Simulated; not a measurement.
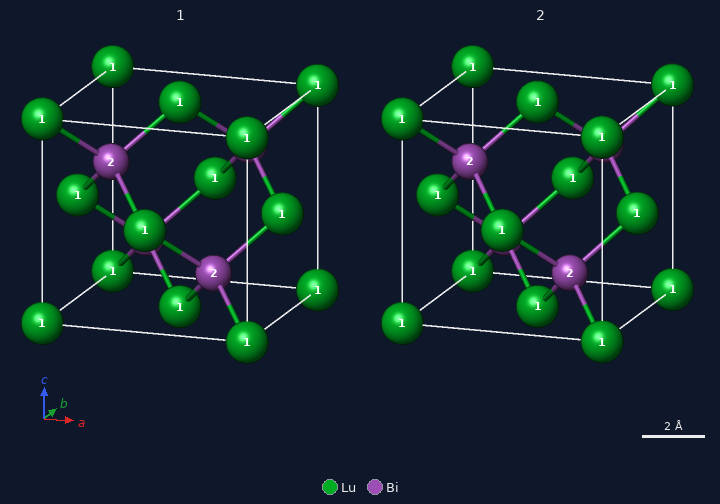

Two geometries of solid LuBi (built on the zincblende type) at its r2SCAN-relaxed geometry: one is the relaxed structure, the other was perturbed away from it. Style: ball-and-stick. Shown: the conventional cell (4 times the calculation's cell), slightly off an axis. Lengths and directions refer to the drawn axes.

Method: DFT, r2SCAN, plane waves, PAW. Set-up: plane-wave cutoff 500 eV; k-point mesh 6 × 6 × 6; occupations fixed; no spin polarisation.

### Which one is perturbed?

Structure 1 is the perturbed one. The cell is strained by +2.5 % along a and none across it (volume +2.5 %). The atoms were relaxed with r2SCAN under that strain, and this is a single point on that geometry. It costs 3.6 meV per atom. Pressure: 0.0 GPa before, −0.9 GPa after. The principal stresses (compression positive) are −1.1 GPa along a and −0.9 GPa across it. All forces vanish by symmetry. Near-neighbour distances before and after: Bi–Lu 2.998 → 3.024 Å. The space group (tolerance 0.01 Å) goes from F-43m (No. 216) to I-4m2 (No. 119).

Of two timed runs behind this (r2SCAN single point; inputs of 2 atoms), the shorter needed 11 s of wall time and the longer 20 s, on 2 threads (processor not recorded). The program was a development build.
